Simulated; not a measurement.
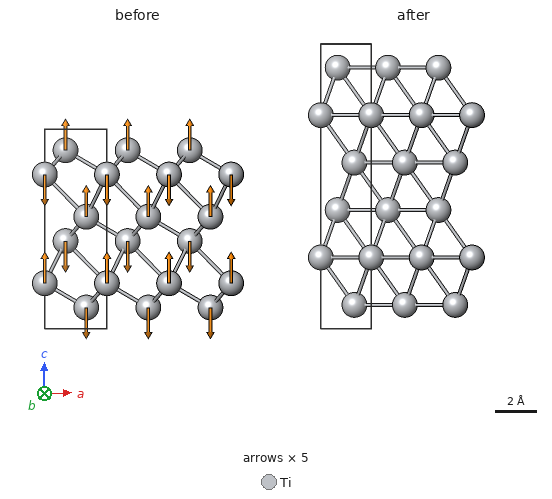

The structure of solid Ti (built on the grey arsenic (A7)_166 type) (coarse preliminary run) before (left) and after (right) a relaxation, at one scale. The orange arrows give the displacements (the part carried along by the change of the cell is left out), magnified 5 times.

The picture is a ball-and-stick view of the conventional cell (3 times the calculation's cell), repeated 3 × 1 × 1 with one cell outlined, seen along the b axis. Lengths and directions refer to the drawn axes.

Case: grey arsenic (A7) type (R-3m, No. 166).

Theory: DFT PBEsol, scalar-relativistic, plane waves, PAW.

Input
```yaml
crystal:
  lattice:
    - [1.7692989924, 1.0215052496, 3.2809528548]
    - [-1.7692989924, 1.0215052496, 3.2809528548]
    - [0.0, -2.0430104991, 3.2809528548]
  atoms:
    - { symbol: Ti, position: [0.22754, 0.22754, 0.22754] }
    - { symbol: Ti, position: [0.77246, 0.77246, 0.77246] }
basis:
  ecutwfc: 420
kpoints:
  mp_grid: { grid: [6, 6, 6] }
hamiltonian:
  xc: pbesol
scf:
  occupations: { method: gaussian, width: 0.1 }
  lower_state_search: "off"
output:
  forces: true
  stress: true
  eigenvalues: true
relax:
  adjacent_minimum: "off"
  f_tol: 0.04
  max_steps: 70
  cell: { stress_tol: 0.4 }
```

**What changed between the two?**

The largest moves relative to the cell, 0.32 Å, are those of Ti1 and Ti2. Ti1 goes along +c. The volume changes by −6.0 %, with a = b 3.539 → 2.872 Å (−18.9 %), c 9.843 → 14.046 Å (+42.7 %). Near-neighbour distances that change, for instance: Ti1–Ti1 3.539 → 2.872 Å, Ti1–Ti2 2.369 → 2.869 Å, Ti1–Ti2 (another image) 2.917 → 2.868 Å. Bond angles that change, for instance: Ti2–Ti1–Ti2 96.7° → 60.1°, Ti2–Ti1–Ti2 93.4° → 119.9°, Ti2–Ti1–Ti2 164.8° → 180.0°. The space group (tolerance 0.01 Å) goes from R-3m (No. 166) to Fm-3m (No. 225). The energy falls by 2.257 eV per cell of the calculation in 13 accepted moves (16 points after the start). The largest force component goes from 3.1 to 0.00091 eV/Å. The pressure goes from −1.61 to 0.11 GPa. The line search rejected the trial step at point 9 of the run, counted from 0. The SCF was repeated twice at an unchanged geometry on a basis and grid sized afresh for the cell, which shifted the energy by 0.155 eV per cell of the calculation at most. The run took roughly 15 core-seconds on a shared host.
